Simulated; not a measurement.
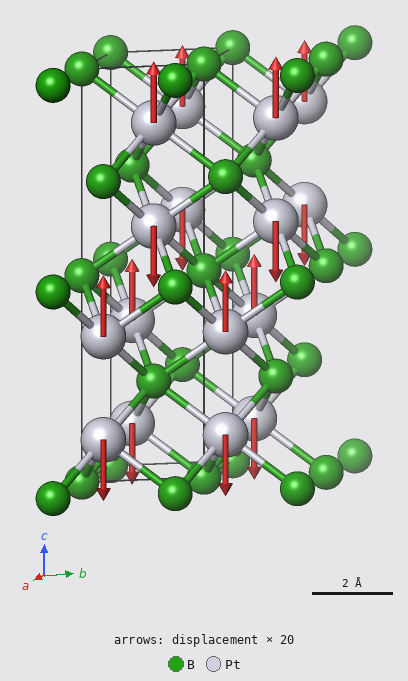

A relaxation of a crystal of BPt (a generated structure, set up in P6_3/mmc). The starting structure is drawn; red arrows show the displacements (the part carried along by the change of the cell is left out), 20 times their true length.

Style: ball-and-stick. Shown: the cell of the calculation, repeated 2 × 2 × 1 with one cell outlined, slightly off an axis.

Case: stacking ABAC.

These are results of DFT PBE, scalar-relativistic, plane waves, PAW, not measurements. Settings: plane-wave cutoff 420 eV; k-point mesh 12 × 12 × 5; occupations gaussian; smearing width 0.1 eV; no spin polarisation; cell and atoms relaxed; force threshold 0.01 eV/Å; at most 45 steps.

### Atoms of which element are displaced furthest, and by how much?

Platinum: up to 0.078 Å, against 0.000 Å for boron.

### What happened in the run?

The largest moves relative to the cell, 0.078 Å, are those of Pt atoms. B stays in place. The drawn cell changes as follows: a = b 3.206 → 3.299 Å (+2.9 %), c 10.463 → 9.962 Å (−4.8 %); the volume changes by +0.8 %. Near-neighbour distances that change, for instance: B–Pt 2.267 → 2.319 Å, B–Pt 2.267 → 2.234 Å, Pt–Pt 2.616 → 2.646 Å. Bond angles that change, for instance: B–Pt–B 90.0° → 95.2°, Pt–B–Pt 90.0° → 95.2°, Pt–B–Pt 90.0° → 84.8°. The space group stays P6_3/mmc (No. 194). Over 5 accepted moves (6 points after the start) the energy falls by 24.9 meV per atom. Largest force component: 0.98 eV/Å at the start, 0.0031 eV/Å at the end. Pressure: 2.16 GPa at the start and 0.01 GPa at the end. The SCF was repeated once at an unchanged geometry on a basis and grid sized afresh for the cell, which shifted the energy by 0.2 meV per atom at most. The run took 59 s on 1 thread of Intel(R) Xeon(R) 6975P-C (Granite Rapids), on a shared host, peak memory 0.55 GiB.
